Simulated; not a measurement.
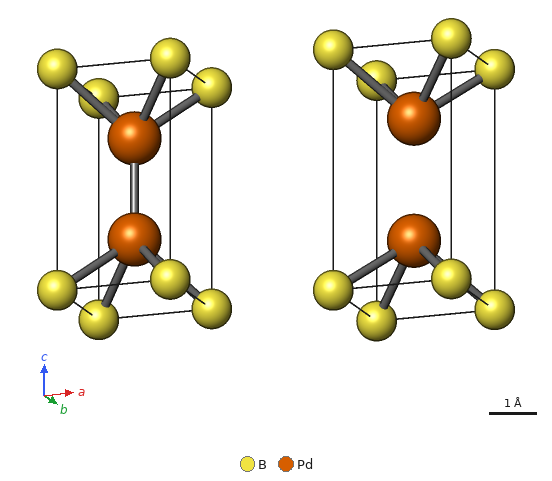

Two geometries of solid BPd$_{2}$ (a generated structure, set up in P4/mmm) (coarse preliminary run), drawn at one scale. One is the start of a relaxation, the other its converged end. Style: ball-and-stick. Shown: the cell of the calculation, from a free direction.

Level of theory: DFT PBE, scalar-relativistic, plane waves, PAW. Set-up: plane-wave cutoff 420 eV; k-point mesh 6 × 6 × 4; occupations gaussian; smearing width 0.1 eV; no spin polarisation; cell and atoms relaxed; force threshold 0.04 eV/Å; at most 70 steps.

Which one is relaxed?

The right one is the relaxed one. The largest moves relative to the cell, 0.13 Å, are those of Pd atoms. B stays in place. Cell: a = b 2.584 → 2.700 Å (+4.5 %), c 4.923 → 5.349 Å (+8.7 %). Volume +18.7 %. Near-neighbour distances that change, for instance: Pd–Pd 2.251 → 2.715 Å, Pd–Pd 2.584 → 2.700 Å, B–Pd 2.263 → 2.319 Å, Pd–Pd 2.672 → 2.633 Å. Bond angles that change, for instance: B–Pd–B 107.6° → 110.8°. The space group stays P4/mmm (No. 123). The energy falls by 390 meV per atom in 5 accepted moves (7 points after the start). The largest force component goes from 4.9 to 0.015 eV/Å. Pressure: 44.94 GPa at the start and −0.18 GPa at the end. The SCF was repeated twice at an unchanged geometry on a basis and grid sized afresh for the cell, which shifted the energy by 2.5 meV per atom at most. The run took 9.3 s on 1 thread of Intel(R) Xeon(R) Platinum 8375C CPU @ 2.90GHz (Ice Lake), on a shared host, peak memory 0.42 GiB.

Limits of the set-up: the k-point mesh is coarse for a cell with partly filled bands.
